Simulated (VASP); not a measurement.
**HfSiO4: geometry relaxation (part 4 of 9)**

Continued. System: HfSiO4 (Cmcm, 12 atoms in the cell). Method: Kohn-Sham DFT of a periodic cell, PBE, VASP PAW PBE potentials, recommended, no spin polarisation (VASP 6.6.1); cutoff 520 eV, 6×6×4 k-mesh, Gaussian smearing of 0.03 eV. The structure was built on a prototype by a generator; it need not be a known phase.

Geometry of the input (Å; fractional positions):
```
3.3200  -3.1070  0.0000
3.3200  3.1070  0.0000
0.0000  0.0000  6.4860
Hf 0.6004  0.3996  0.2500
Hf 0.3996  0.6004  0.7500
Si 0.8655  0.1345  0.7500
Si 0.1345  0.8655  0.2500
O  0.8168  0.7859  0.7500
O  0.2141  0.1832  0.7500
O  0.6944  0.3056  0.5550
O  0.6944  0.3056  0.9450
O  0.1832  0.2141  0.2500
O  0.7859  0.8168  0.2500
O  0.3056  0.6944  0.0550
O  0.3056  0.6944  0.4450
```

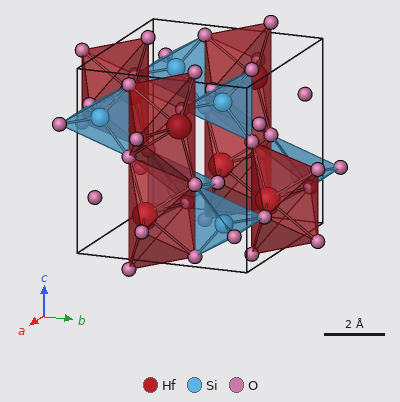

The structure as given in the input (polyhedral view of the cell 2 times as large as that of the calculation, set on its symmetry axes, seen slightly off an axis; polyhedra are completed across the faces of the cell).

Parts of OUTCAR, continued
```
  Cartesian coordinates                     Fractional coordinates (reciprocal lattice)
     0.025100402 -0.026821157  0.000000000     0.166666667 -0.000000000  0.000000000
     0.025100402  0.026821157  0.000000000    -0.000000000  0.166666667  0.000000000
     0.000000000  0.000000000  0.038544558     0.000000000  0.000000000  0.250000000

  Length of vectors
     0.036734243  0.036734243  0.038544558

  Shift w.r.t. Gamma in fractional coordinates (k-lattice)
     0.000000000  0.000000000  0.000000000

 Subroutine IBZKPT returns following result:
 ===========================================

 Found     39 irreducible k-points:

 Following reciprocal coordinates:
            Coordinates               Weight
  0.000000  0.000000  0.000000      1.000000
  0.166667  0.000000  0.000000      4.000000
  0.333333  0.000000  0.000000      4.000000
  0.500000 -0.000000  0.000000      2.000000
  0.166667  0.166667  0.000000      2.000000
  0.333333  0.166667  0.000000      4.000000
  0.500000  0.166667  0.000000      4.000000
 -0.333333  0.166667  0.000000      4.000000
 -0.166667  0.166667  0.000000      2.000000
  0.333333  0.333333  0.000000      2.000000
  0.500000  0.333333  0.000000      4.000000
 -0.333333  0.333333  0.000000      2.000000
  0.500000  0.500000  0.000000      1.000000
  0.000000  0.000000  0.250000      2.000000
  0.166667  0.000000  0.250000      8.000000
  0.333333  0.000000  0.250000      8.000000
  0.500000 -0.000000  0.250000      4.000000
  0.166667  0.166667  0.250000      4.000000
  0.333333  0.166667  0.250000      8.000000
  0.500000  0.166667  0.250000      8.000000
 -0.333333  0.166667  0.250000      8.000000
 -0.166667  0.166667  0.250000      4.000000
  0.333333  0.333333  0.250000      4.000000
  0.500000  0.333333  0.250000      8.000000
 [... further k-points ...]
   k-points           NKPTS =     39   k-points in BZ     NKDIM =     39   number of bands    NBANDS=     45
   number of dos      NEDOS =    301   number of ions     NIONS =     12
   total plane-waves  NPLWV =  62208
   dimension x,y,z NGX =    36 NGY =   36 NGZ =   48
   dimension x,y,z NGXF=    72 NGYF=   72 NGZF=   96
   ions per type =               2   2   8
   NGX,Y,Z   is equivalent  to a cutoff of  13.16, 13.16, 12.30 a.u.
   NGXF,Y,Z  is equivalent  to a cutoff of  26.32, 26.32, 24.61 a.u.
 SYSTEM =  HfSiO4
   PREC   = accura    normal or accurate (medium, high low for compatibility)
   ISTART =      0    job   : 0-new  1-cont  2-samecut
   ICHARG =      2    charge: 1-file 2-atom 10-const
   ISPIN  =      1    spin polarized calculation?
   LNONCOLLINEAR =      F non collinear calculations
   LSORBIT =      F    spin-orbit coupling
   LASPH  =      T    aspherical Exc in radial PAW
   ENCUT  =  520.0 eV  38.22 Ry    6.18 a.u.   8.45  8.45 12.06*2*pi/ulx,y,z
   NELM   =    120;   NELMIN=  2; NELMDL= -5     # of ELM steps
   EDIFF  = 0.1E-05   stopping-criterion for ELM
   LREAL  =      F    real-space projection
   EDIFFG = -.1E-01   stopping-criterion for IOM
   NSW    =     90    number of steps for IOM
   IBRION =      2    ionic relax: 0-MD 1-quasi-New 2-CG
   NFREE  =      1    steps in history (QN), initial steepest desc. (CG)
   ISIF   =      3    stress and relaxation
   ISYM   =      2    0-nonsym 1-usesym 2-fastsym
   POTIM  = 0.5000    time-step for ionic-motion
   TEBEG  =    0.0;   TEEND  =   0.0 temperature during run
   PSTRESS=    0.0 pullay stress
   NELECT =      76.0000    total number of electrons
   NUPDOWN=      -1.0000    fix difference up-down
   EMIN   =  10.00;   EMAX   =-10.00  energy-range for DOS
   EFERMI =   0.00;   METHOD = LEGACY
   ISMEAR =     0;   SIGMA  =   0.03  broadening in eV -4-tet -1-fermi 0-gaus
   EFERMI_NEDOS =   21; number of points for ismear=-14 and -15
   IALGO  =     38    algorithm
   IMIX   =      4    mixing-type and parameters
     AMIX     =   0.40;   BMIX     =  1.00
     AMIX_MAG =   1.60;   BMIX_MAG =  1.00
  volume/ion in A,a.u.               =      11.15        75.25
  Fermi-wavevector in a.u.,A,eV,Ry     =   1.355763  2.562022 25.008796  1.838095
  Thomas-Fermi vector in A             =   2.482824
   LORBIT       =      0    0 simple, 1 ext, 2 COOP (PROOUT), +10 PAW based schemes
   GGA     = PE    functional components
   LHFCALC =     F    Hartree Fock is set to
   AEXX    =    0.0000 exact exchange contribution
   IVDW    =     0    specifies the selected vdW correction
   LEPSILON=     F    determine dielectric tensor
   LRPA    =     F    only Hartree local field effects (RPA)
 conjugate gradient relaxation of ions
 non-spin polarized calculation
 Gauss-broadening in eV      SIGMA  =   0.03
  energy-cutoff  :      520.00
  volume of cell :      133.81
 maximum number of plane-waves:      3628
 NGX is ok and might be reduce to    36
   NGX = 17   NGY = 17   NGZ = 25

--------------------------------------- Ionic step        1  -------------------------------------------

 number of electron      75.9999994 magnetization

 Free energy of the ion-electron system (eV)
  ---------------------------------------------------
  ext. energy  EPLUGINS =         0.00000000
  ---------------------------------------------------
  free energy    TOTEN  =      -106.87021843 eV

  energy without entropy =     -106.87021843  energy(sigma->0) =     -106.87021843

------------------------ aborting loop because EDIFF is reached ----------------------------------------

  FORCE on cell =-STRESS in cart. coord.  units (eV):
  Direction    XX          YY          ZZ          XY          YZ          ZX
  --------------------------------------------------------------------------------------
  -------------------------------------------------------------------------------------
  Total        0.3357723      0.4842021      0.3175481      0.0000000     -0.0000000      0.0000000
  in kB        4.0203990      5.7976369      3.8021898      0.0000000     -0.0000000      0.0000000
  external PRESSURE =       4.5400752 kB  Pullay stress =       0.0000000 kB

 VOLUME and BASIS-vectors are now :
 -----------------------------------------------------------------------------
  energy-cutoff  :      520.00
  volume of cell :      133.81
      direct lattice vectors                 reciprocal lattice vectors
     3.320000000 -3.107000000  0.000000000     0.150602410 -0.160926939  0.000000000
     3.320000000  3.107000000  0.000000000     0.150602410  0.160926939  0.000000000
     0.000000000  0.000000000  6.486000000     0.000000000  0.000000000  0.154178230

 POSITION                                       TOTAL-FORCE (eV/Angst)
 -----------------------------------------------------------------------------------
      3.32000     -0.62400      1.62150        -0.000000     -0.041045     -0.000000
      3.32000      0.62400      4.86450        -0.000000      0.041045      0.000000
      3.32000     -2.27100      4.86450        -0.000000     -0.052090      0.000000
      3.32000      2.27100      1.62150        -0.000000      0.052090     -0.000000
      5.32100     -0.09600      4.86450        -0.076296      0.011044     -0.000000
      1.31900     -0.09600      4.86450         0.076296      0.011044      0.000000
      3.32000     -1.20800      3.59950        -0.000000     -0.011719     -0.060378
      3.32000     -1.20800      6.12950        -0.000000     -0.011719      0.060378
      1.31900      0.09600      1.62150         0.076296     -0.011044      0.000000
      5.32100      0.09600      1.62150        -0.076296     -0.011044      0.000000
      3.32000      1.20800      0.35650        -0.000000      0.011719     -0.060378
      3.32000      1.20800      2.88650        -0.000000      0.011719      0.060378
 -----------------------------------------------------------------------------------
    total drift:                                0.000000      0.000000     -0.000000

  FREE ENERGIE OF THE ION-ELECTRON SYSTEM (eV)
  ---------------------------------------------------
  free  energy   TOTEN  =      -106.8702184263 eV

  energy  without entropy=     -106.8702184263  energy(sigma->0) =     -106.87021843

--------------------------------------- Ionic step        2  -------------------------------------------

 number of electron      75.9999990 magnetization

------------------------ aborting loop because EDIFF is reached ----------------------------------------

  FORCE on cell =-STRESS in cart. coord.  units (eV):
  Direction    XX          YY          ZZ          XY          YZ          ZX
  --------------------------------------------------------------------------------------
  -------------------------------------------------------------------------------------
  Total       -0.5926359     -0.5918136     -0.7734130      0.0000000     -0.0000000      0.0000000
  in kB       -7.0636270     -7.0538257     -9.2183097      0.0000000     -0.0000000      0.0000000
  external PRESSURE =      -7.7785875 kB  Pullay stress =       0.0000000 kB

 VOLUME and BASIS-vectors are now :
 -----------------------------------------------------------------------------
  energy-cutoff  :      520.00
  volume of cell :      134.42
      direct lattice vectors                 reciprocal lattice vectors
     3.324481598 -3.113048085 -0.000000000     0.150399389 -0.160614287 -0.000000000
     3.324481598  3.113048085  0.000000000     0.150399389  0.160614287  0.000000000
     0.000000000 -0.000000000  6.494280115     0.000000000 -0.000000000  0.153981655

 POSITION                                       TOTAL-FORCE (eV/Angst)
 -----------------------------------------------------------------------------------
      3.32448     -0.62720      1.62357         0.000000      0.051860     -0.000000
      3.32448      0.62720      4.87071         0.000000     -0.051860     -0.000000
      3.32448     -2.27794      4.87071         0.000000      0.051614     -0.000000
      3.32448      2.27794      1.62357         0.000000     -0.051614     -0.000000
      5.32450     -0.09565      4.87071         0.051900      0.086931     -0.000000
      1.32447     -0.09565      4.87071        -0.051900      0.086931     -0.000000
      3.32448     -1.21092      3.60118         0.000000     -0.091667      0.073999
      3.32448     -1.21092      6.14024         0.000000     -0.091667     -0.073999
      1.32447      0.09565      1.62357        -0.051900     -0.086931     -0.000000
      5.32450      0.09565      1.62357         0.051900     -0.086931     -0.000000
      3.32448      1.21092      0.35404         0.000000      0.091667      0.073999
      3.32448      1.21092      2.89310         0.000000      0.091667     -0.073999
 -----------------------------------------------------------------------------------
    total drift:                               -0.000000     -0.000000     -0.000000

  FREE ENERGIE OF THE ION-ELECTRON SYSTEM (eV)
  ---------------------------------------------------
  free  energy   TOTEN  =      -106.8699144027 eV

  energy  without entropy=     -106.8699144027  energy(sigma->0) =     -106.86991440

--------------------------------------- Ionic step        3  -------------------------------------------

 number of electron      75.9999992 magnetization

------------------------ aborting loop because EDIFF is reached ----------------------------------------

  FORCE on cell =-STRESS in cart. coord.  units (eV):
  Direction    XX          YY          ZZ          XY          YZ          ZX
  --------------------------------------------------------------------------------------
  -------------------------------------------------------------------------------------
  Total       -0.0935744     -0.0196200     -0.1936048      0.0000000     -0.0000000      0.0000000
  in kB       -1.1180513     -0.2344245     -2.3132411      0.0000000     -0.0000000      0.0000000
  external PRESSURE =      -1.2219056 kB  Pullay stress =       0.0000000 kB

 VOLUME and BASIS-vectors are now :
 -----------------------------------------------------------------------------
  energy-cutoff  :      520.00
  volume of cell :      134.09
      direct lattice vectors                 reciprocal lattice vectors
     3.322075768 -3.109801327 -0.000000000     0.150508307 -0.160781975 -0.000000000
     3.322075768  3.109801327  0.000000000     0.150508307  0.160781975  0.000000000
     0.000000000 -0.000000000  6.489835149     0.000000000 -0.000000000  0.154087119

 POSITION                                       TOTAL-FORCE (eV/Angst)
 -----------------------------------------------------------------------------------
      3.32208     -0.62548      1.62246         0.000000      0.002685     -0.000000
      3.32208      0.62548      4.86738         0.000000     -0.002685     -0.000000
      3.32208     -2.27422      4.86738         0.000000     -0.003152     -0.000000
      3.32208      2.27422      1.62246         0.000000      0.003152     -0.000000
      5.32262     -0.09584      4.86738        -0.016925      0.046522     -0.000000
      1.32153     -0.09584      4.86738         0.016925      0.046522     -0.000000
      3.32208     -1.20935      3.60028         0.000000     -0.049098      0.002423
      3.32208     -1.20935      6.13448         0.000000     -0.049098     -0.002423
      1.32153      0.09584      1.62246         0.016925     -0.046522     -0.000000
      5.32262      0.09584      1.62246        -0.016925     -0.046522     -0.000000
      3.32208      1.20935      0.35536         0.000000      0.049098      0.002423
      3.32208      1.20935      2.88956         0.000000      0.049098     -0.002423
 -----------------------------------------------------------------------------------
    total drift:                                0.000000      0.000000      0.000000

  FREE ENERGIE OF THE ION-ELECTRON SYSTEM (eV)
  ---------------------------------------------------
  free  energy   TOTEN  =      -106.8711636939 eV

  energy  without entropy=     -106.8711636939  energy(sigma->0) =     -106.87116369

 E-fermi :   1.9691     XC(G=0): -10.0401     alpha+bet :-10.5764

 val. band max:        1.7922576829   @ k =   0.5000   0.5000   0.2500
 cond. band min:       5.8682943142   @ k =   0.1667   0.1667   0.0000
 fundamental gap:      4.0760366313
 Fermi energy:         1.9690725445

 k-point     1 :       0.0000    0.0000    0.0000
  band No.  band energies     occupation
      1     -27.9799      2.00000
      2     -27.8954      2.00000
      3     -27.8180      2.00000
      4     -27.6495      2.00000
      5     -27.6183      2.00000
      6     -27.5456      2.00000
      7     -17.0662      2.00000
      8     -16.4151      2.00000
      9     -15.5177      2.00000
     10     -15.2287      2.00000
     11     -15.1539      2.00000
     12     -15.1036      2.00000
     13     -14.5052      2.00000
     14     -14.3985      2.00000
     15      -5.6689      2.00000
     16      -4.6384      2.00000
     17      -3.4828      2.00000
     18      -3.4720      2.00000
     19      -2.8514      2.00000
     20      -2.4919      2.00000
     21      -2.3429      2.00000
     22      -2.3284      2.00000
     23      -1.6213      2.00000
     24      -1.6019      2.00000
     25      -1.2243      2.00000
     26      -0.9285      2.00000
     27      -0.4148      2.00000
     28      -0.2106      2.00000
     29       0.0797      2.00000
     30       0.3121      2.00000
     31       0.3359      2.00000
     32       0.5884      2.00000
     33       0.5954      2.00000
     34       0.8014      2.00000
     35       0.8915      2.00000
     36       1.2054      2.00000
     37       1.5066      2.00000
     38       1.7916      2.00000
     39       5.8969      0.00000
     40       7.1541      0.00000
     41       7.5521      0.00000
     42       7.6890      0.00000
     43       7.8616      0.00000
     44       8.0517      0.00000
     45       8.1296      0.00000

 k-point     2 :       0.1667    0.0000    0.0000
  band No.  band energies     occupation
      1     -27.9796      2.00000
      2     -27.8959      2.00000
      3     -27.8183      2.00000
      4     -27.6503      2.00000
      5     -27.6188      2.00000
      6     -27.5457      2.00000
      7     -17.0182      2.00000
      8     -16.4075      2.00000
      9     -15.5262      2.00000
     10     -15.1972      2.00000
     11     -15.1448      2.00000
     12     -15.0910      2.00000
     13     -14.5855      2.00000
     14     -14.4678      2.00000
     15      -5.6051      2.00000
     16      -4.5990      2.00000
     17      -3.4528      2.00000
     18      -3.2767      2.00000
     19      -2.7494      2.00000
     20      -2.5314      2.00000
     21      -2.3609      2.00000
     22      -2.2924      2.00000
     23      -1.6254      2.00000
     24      -1.4900      2.00000
     25      -1.2354      2.00000
     26      -1.1564      2.00000
     27      -0.3533      2.00000
     28      -0.1659      2.00000
     29      -0.0223      2.00000
     30       0.2619      2.00000
     31       0.3067      2.00000
     32       0.4404      2.00000
     33       0.6382      2.00000
     34       0.6716      2.00000
     35       0.9184      2.00000
     36       1.1242      2.00000
     37       1.5894      2.00000
     38       1.6574      2.00000
     39       5.8990      0.00000
     40       7.0922      0.00000
     41       7.7125      0.00000
     42       7.7870      0.00000
     43       7.8956      0.00000
     44       7.9888      0.00000
     45       8.0337      0.00000
```

Time and hardware: the PBE cell relaxation behind this (12 atoms in its input) took 19 min on 4 MPI ranks of AMD EPYC 9R45 (Zen 5). The command was `mpirun -np 4 vasp_std > vasp.out`. The host was shared, so the time is rough.
